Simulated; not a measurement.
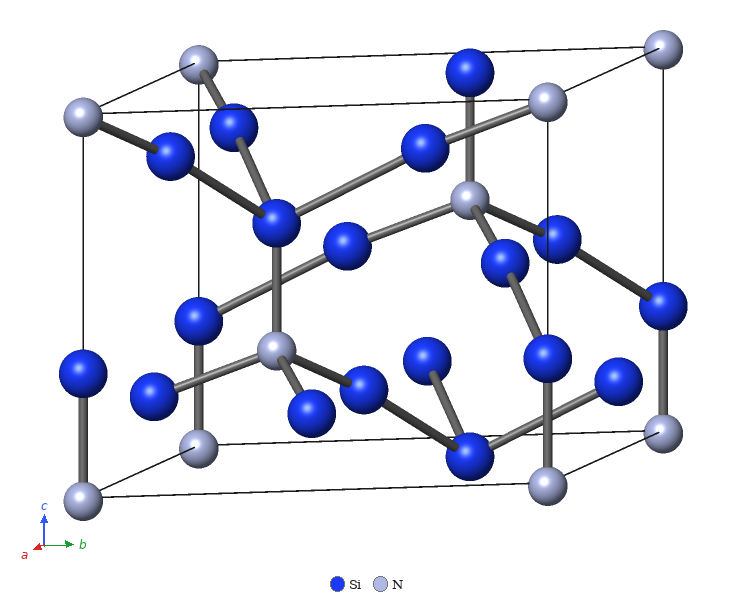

An orthographic ball-and-stick view of the structure, slightly off an axis. The lines enclose the conventional unit cell; boundary atoms appear with their images. Cell: a = 6.71 Å, b = 6.71 Å, c = 5.36 Å, α = 90.00°, β = 90.00°, γ = 120.00°.

Its origin is a random cell made by a generator, so it need not be a real form of the compound. Earlier steps of the study may have refined or changed the cell and positions. The program was used for an electronic-structure calculation on it.

Describe the arrangement of the atoms.

Answer. Its composition is Si₄N. It is rhombohedral (trigonal R), space group R3m (No. 160). It has 15 atoms to the cell (12 Si, 3 N). The neighbours of N are four Si in a tetrahedral arrangement at about 1.8 to 1.9 Å. Si takes two kinds of site: 9b with one Si and one N in a nearly linear arrangement (about 2.4 Å to Si, 1.9 Å to N); 3a with three Si and one N in a distorted tetrahedral arrangement (about 2.4 Å to Si, 1.8 Å to N). The bonds build a three-dimensional framework.

Level of theory and settings: DFT PBE, scalar-relativistic, plane waves, PAW, 420 eV cutoff, k-points about 0.13 Å⁻¹ apart, Gaussian smearing of 0.1 eV, no spin polarisation.

What does the calculation say: metal or gapped?

Answer. No gap: in this calculation bands cross the Fermi level.

Give the Bader charge of each element.

Answer. Si +0.53 to +0.78 e; N -2.37 e.

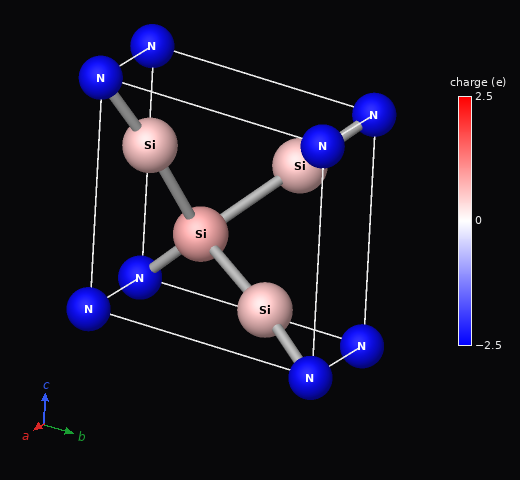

The atoms coloured by those charges. The run's cell of 5 atoms is drawn, so axes and origin can differ from the first picture.

Are forces and stress small enough to call this relaxed?

Answer. Yes. All forces vanish to within 0.01 eV/Å. The pressure is 0.0 GPa, close to zero.

The PBE single point behind this (5 atoms in its input) took 3.8 min of wall time on one thread of Intel Xeon at 2.7 GHz, with a peak memory of 0.62 GiB. Launch command: `dft run input.yaml --threads 1 --pin off --max-ram 2560MiB --backend cpu --events-out ev --progress --plain --runs-dir out`. The host was shared, so the time is rough. The program was a development build.
